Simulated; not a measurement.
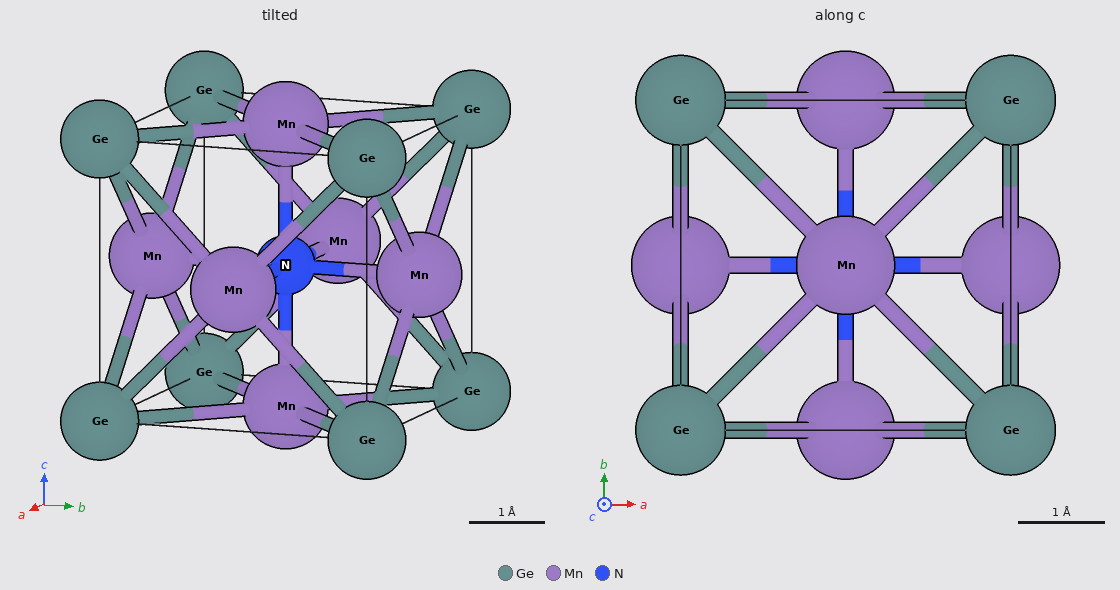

This ball-and-stick model is shown slightly off an axis and along the c axis. The edges of the conventional unit cell are marked. Cell: a = 3.85 Å, b = 3.85 Å, c = 3.85 Å, α = 90.00°, β = 90.00°, γ = 90.00°.

Shown is a generated cell, made by putting these elements into a known structure type (the compound may or may not exist in this form), as it stood before any relaxation. It was the input of a calculation with the program.

Question: Explain the picture.

Answer: It has the composition Mn₃GeN. The structure has Pm-3m (No. 221) symmetry and a primitive cubic lattice. It belongs to the family called cubic antiperovskite. With Z = 1, the cell contains 3 Mn, 1 Ge, 1 N. Around each Ge lie twelve Mn in a cuboctahedral arrangement at about 2.7 Å. Each Mn atom is coordinated by four Ge and two N in a distorted octahedral arrangement (about 2.7 Å to Ge, 1.9 Å to N). Around each N lie six Mn in an octahedral arrangement at about 1.9 Å. Not all metal-metal contacts are counted. The bonds build a three-dimensional framework.

Run with an electronic-structure code, DFT, PAW plane waves, HSE06 and these settings: a plane-wave cutoff of 420 eV, a 5×5×5 sampling of the Brillouin zone, Fermi-Dirac smearing of 0.1 eV, collinear spins.

Question: Which atoms carry magnetic moments in this run, and how do they order?

Answer: The state reached is ferrimagnetic. Sizes: Mn 3.2 to 3.3 μB; net moment 3.6 μB in the run's cell of 5 atoms.

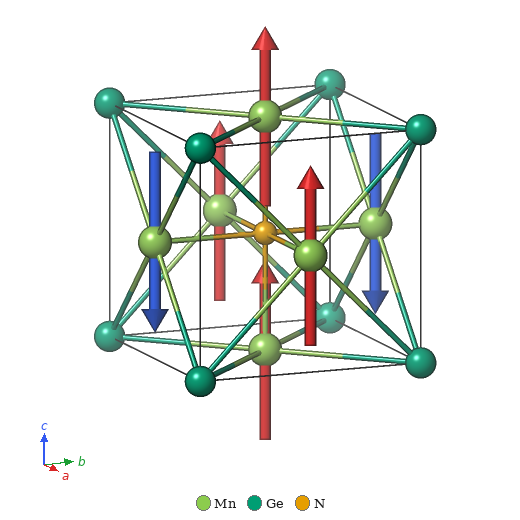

Site moments above 0.25 μB as arrows, small induced ones on non-metal atoms left out (red along the largest or up, blue against, purple across). The run's cell of 5 atoms is drawn.

Question: What is the electronic character?

Answer: A metal: bands cross the Fermi level.

Question: How charged are the atoms, by the Bader scheme?

Answer: Mn +0.88 e; Ge -0.94 e; N -1.70 e.

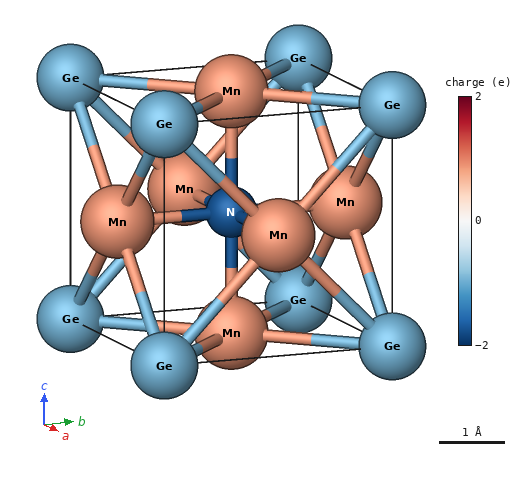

The atoms coloured by those charges. The run's cell of 5 atoms is drawn.

Question: Does this geometry sit at a stationary point of the energy?

Answer: No. All forces vanish to within 0.01 eV/Å. The pressure is 27.5 GPa, so the cell would expand.

Timing: the run behind this (5 atoms in its input) took 1.7 min of wall time on 2 threads (processor not recorded). The program was a development build.
